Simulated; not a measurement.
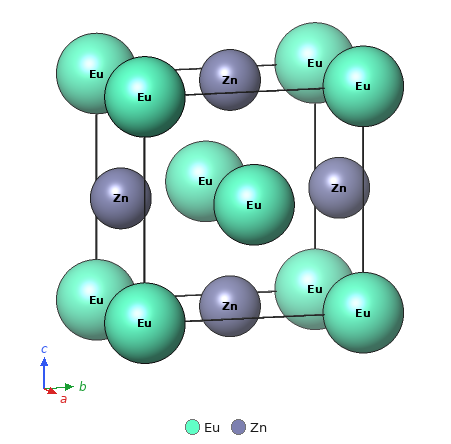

The figure gives a spheres-only picture of the atoms, viewed slightly off an axis. The outline marks the unit cell.

EuZn, a = 3.711 Å, b = 5.303 Å, c = 5.303 Å, α = 90.00°, β = 90.00°, γ = 90.00°. Strictly the space group is P4/mmm (No. 123, within 0.01 Å). It is a distorted form of a primitive cubic structure, space group Pm-3m (No. 221) within 0.25 Å: caesium chloride (CsCl, B2) type. Provenance: a structure type known for this compound. Earlier steps of the study may have refined or changed the cell and positions. A calculation with the program used it as input.

This one geometry was computed with an electronic-structure code (DFT, plane waves, PAW) at four levels of theory: PBE, PBEsol, r2SCAN and LDA.

**Which level gives the highest pressure at this volume, and what does that say about its equilibrium volume?**

Highest: PBE (0.0 GPa), which points to the largest equilibrium volume. Lowest, with the smallest volume: LDA (-4.6 GPa). Levels within 0.5 GPa of each other can't be told apart.

**How does the band gap change with the level of theory?**

All levels give a metal.

**Collect the results in a table.**

| level | cutoff (eV) | k-mesh of the run's cell | gap (eV) | pressure (GPa) | absolute moment (μB/atom) |
| --- | --- | --- | --- | --- | --- |
| PBE | 420 | 10×10×5 | metal | 0.0 | 3.59 |
| PBEsol | 420 | 10×10×5 | metal | -2.6 | 3.57 |
| r2SCAN | 500 | 10×10×5 | metal | -0.5 | 3.69 |
| LDA | 420 | 10×10×5 | metal | -4.6 | 3.54 |

Gaps are taken on the k-mesh, the band path or extra points of each run.

Timing: 4 timed runs behind this (inputs of 4 atoms) took 48 s to 3.7 min of wall time each, on 2 threads (processor not recorded). Of these: PBEsol single point, 48 s; LDA single point, 57 s; r2SCAN single point, 2 min. The times give a sense of scale, and aren't a controlled comparison. The program was a development build.
